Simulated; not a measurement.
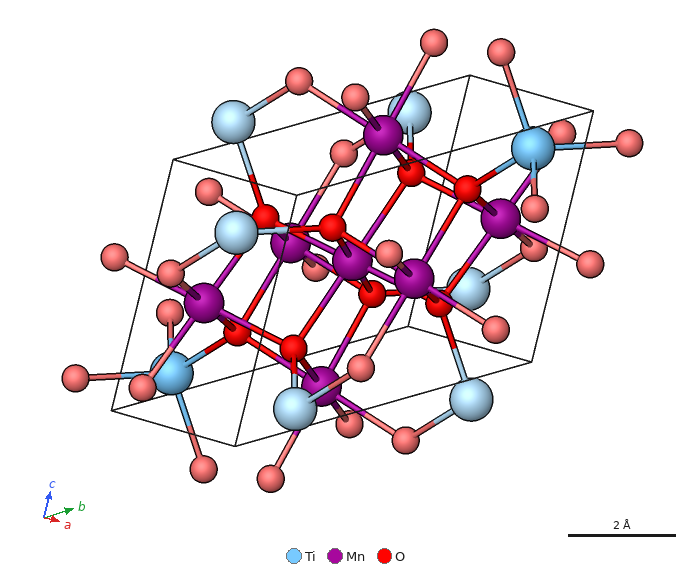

The image is a ball-and-stick drawing of a crystal, viewed slightly off an axis. The edges of the simulation cell are marked. Bonds that leave the box are completed with the atoms at their other ends, in fainter colours.

```yaml
crystal:
  lattice:
    - [0.00000, 4.14640, 4.14640]
    - [4.14640, 0.00000, 4.14640]
    - [4.14640, 4.14640, 0.00000]
  atoms:
    - { symbol: Ti, position: [0.12500, 0.12500, 0.12500] }
    - { symbol: Ti, position: [0.87500, 0.87500, 0.87500] }
    - { symbol: Mn, position: [0.50000, 0.50000, 0.50000] }
    - { symbol: Mn, position: [0.00000, 0.50000, 0.50000] }
    - { symbol: Mn, position: [0.50000, 0.50000, 0.00000] }
    - { symbol: Mn, position: [0.50000, 0.00000, 0.50000] }
    - { symbol: O, position: [0.26130, 0.26130, 0.26130] }
    - { symbol: O, position: [0.28390, 0.73870, 0.73870] }
    - { symbol: O, position: [0.26130, 0.26130, 0.71610] }
    - { symbol: O, position: [0.73870, 0.28390, 0.73870] }
    - { symbol: O, position: [0.71610, 0.26130, 0.26130] }
    - { symbol: O, position: [0.73870, 0.73870, 0.73870] }
    - { symbol: O, position: [0.26130, 0.71610, 0.26130] }
    - { symbol: O, position: [0.73870, 0.73870, 0.28390] }
```

Setup: DFT, PAW plane waves, PBE+U; wavefunction cutoff 420 eV, Brillouin-zone sampling on a 5×5×5 mesh, Fermi-Dirac smearing of 0.1 eV, U_eff = 2.49 eV on Ti d, U_eff = 2.00 eV on O p, collinear spins. The state is ferrimagnetic. The pressure of the cell is 25 GPa.

Question: Give the Bader charge of each element.

Answer: Ti +1.95 e; Mn +1.65 e; O -1.31 e.

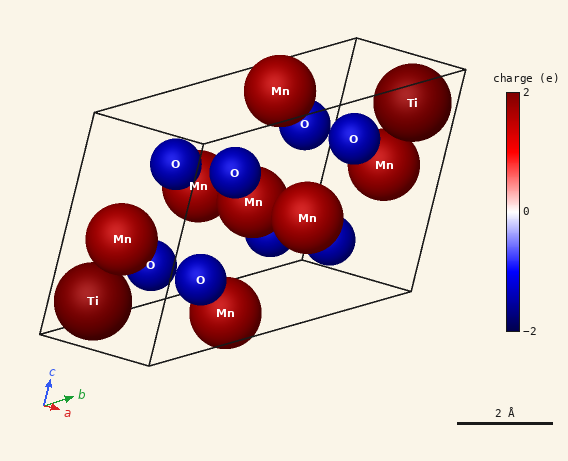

The atoms coloured by those charges.

Where the cell comes from: a generated cell, made by putting these elements into a known structure type (the compound may or may not exist in this form). No relaxation was applied. It went into a calculation with the program.

At this level of theory the cell isn't at rest (compressed, at 25 GPa and force components up to 1.4 eV/Å), so its distances can differ from those at equilibrium, the more so the softer the solid, and its magnetic state may change on relaxation.

The run behind this (14 atoms in its input) needed 3.2 min on 2 threads (processor not recorded). The program was a development build.
